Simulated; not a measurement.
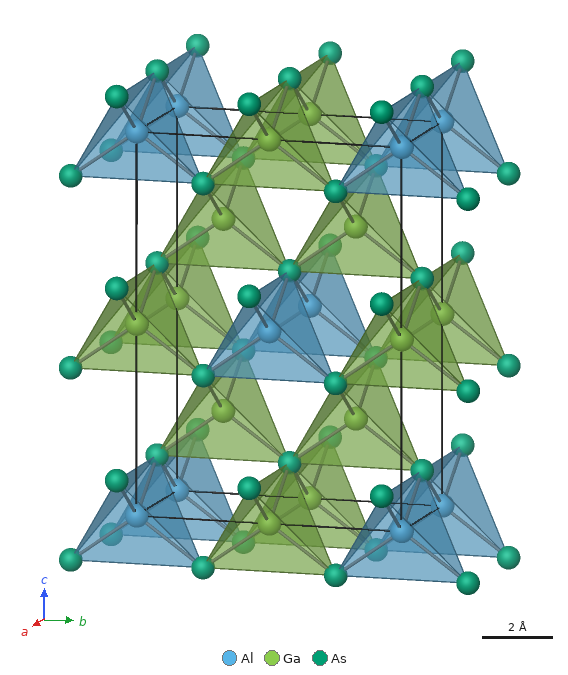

Polyhedral drawing of the structure, looking slightly off an axis. The wireframe shows the conventional unit cell. Some atoms of the next cells are drawn as well.

AlGa3As4, space group Amm2 (No. 38), a = 4.012 Å, b = 8.021 Å, c = 11.329 Å, α = 90.00°, β = 90.00°, γ = 90.00°. It goes back to a structure type filled with these elements by a generator (whether the compound takes this form wasn't checked). Earlier steps of the study, as a rule a relaxation of our own, may have changed the cell and positions, so they can lie some per cent off the listed ones. It was run through an electronic-structure code as a DFT input.

This one geometry was computed with an electronic-structure code (DFT, plane waves, PAW) at five levels of theory: PBE, HSE06, PBE0, r2SCAN and PBE with spin-orbit coupling. It was relaxed beforehand with r2SCAN.

Which level gives the highest pressure at this volume, and what does that say about its equilibrium volume?

Answer. Highest: PBE (2.5 GPa) and PBE with spin-orbit coupling (2.5 GPa), which points to the largest equilibrium volume. Lowest, with the smallest volume: HSE06 (0.5 GPa), PBE0 (0.3 GPa) and r2SCAN (0.0 GPa). Levels within 0.5 GPa of each other can't be told apart.

How does the band gap change with the level of theory?

Answer. PBE with spin-orbit coupling: a gap of 0.60 eV, direct; PBE: a gap of 0.70 eV, direct; r2SCAN: a gap of 1.18 eV, direct; HSE06: a gap of 1.60 eV, direct; PBE0: a gap of 2.24 eV, direct.

Collect the results in a table.

Answer.
| level | cutoff (eV) | k-mesh of the run's cell | gap (eV) | pressure (GPa) |
| --- | --- | --- | --- | --- |
| PBE | 420 | 6×4×4 | 0.70 | 2.5 |
| HSE06 | 420 | 4×2×2 | 1.60 | 0.5 |
| PBE0 | 420 | 4×2×2 | 2.24 | 0.3 |
| r2SCAN | 500 | 6×4×4 | 1.18 | 0.0 |
| PBE with spin-orbit coupling | 420 | 6×4×4 | 0.60 | 2.5 |

Gaps are taken on the k-mesh, the band path or extra points of each run.

Time and hardware: 5 timed runs behind this (inputs of 8 atoms) took 7.5 to 51 s of wall time each (median 30 s), on 4 threads of Intel Xeon 6975P-C (Granite Rapids). For example: r2SCAN single point, 7.5 s; PBE band structure, 9.5 s; PBE0 single point, 50 s; HSE06 single point, 51 s. Launch command: `dft run input.yaml --threads 4 --pin off --max-ram 6451MiB --backend cpu --events-out ev --progress --plain --runs-dir out`. This isn't a like-for-like benchmark. The hosts were shared with other jobs. The program was a development build.
